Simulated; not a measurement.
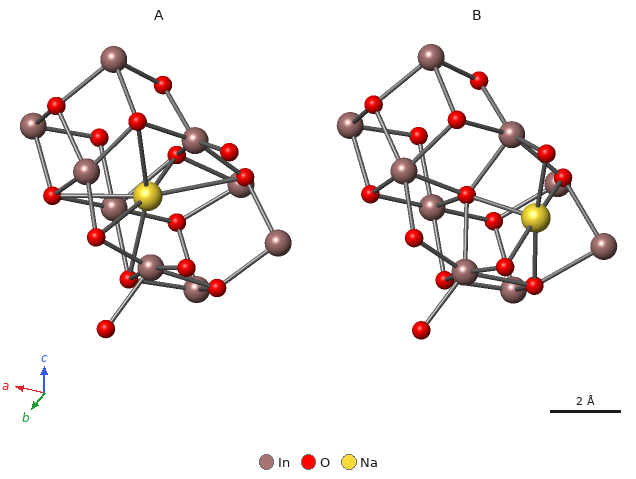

Two geometries of a defect cell of composition In$_{32}$O$_{48}$Na, drawn at one scale. One is the start of a relaxation, the other its converged end. A ball-and-stick model of the atoms within 4.2 Å of the atom that moves most (axes of the cell of the calculation (origin shifted)), seen from a free direction.

Theory: DFT, PBEsol, PAW, plane waves. Settings: plane-wave cutoff 420 eV; k-point mesh 1 × 1 × 1; mesh shifted by (0.25, 0.25, 0.25); collinear spin; atoms relaxed in a fixed cell; force threshold 0.03 eV/Å; at most 80 steps.

### Which of the two is the end point?

Structure B is the relaxed one. After 18 geometry steps the energy has fallen by 11.276 eV per cell of the calculation. Largest force component: 4.2 eV/Å at the start, 0.024 eV/Å at the end. The atom that moves furthest is the Na atom (2.32 Å roughly along −a). By element the largest moves are Na 2.32 Å, O 2.23 Å, In 0.32 Å. The cell stays as it was. Near-neighbour distances that change, for instance: Na–O 2.837 → 5.106 Å, In–Na 2.194 → 4.180 Å, In–O 4.177 → 2.337 Å, In–Na 2.225 → 4.031 Å. New bonds form, among them: In–O (3.93 → 2.24 Å), In–O (4.18 → 2.34 Å), Na–O (3.31 → 2.27 Å), Na–O (3.54 → 2.31 Å). Bonds break, among them: In–O (2.38 → 4.02 Å), Na–O (2.78 → 3.94 Å). Among the angles between lasting bonds that change: In–O–Na 56.4° → 135.4°, In–O–Na 56.3° → 70.0°, In–O–In 111.8° → 121.1°. The program noted that the starting moments weren't kept.

The PBEsol relaxation behind this (81 atoms in its input) took 22 s on one NVIDIA GB200 GPU, with 8 threads of Arm Neoverse V2. Launch command: `dft run in.yaml --threads 8 --pin off --max-ram 118750MiB --runs-dir r --events-out ev --progress --plain --backend cuda --devices 0, --max-vram 170GiB`. The host was shared with other jobs. The program was a development build.
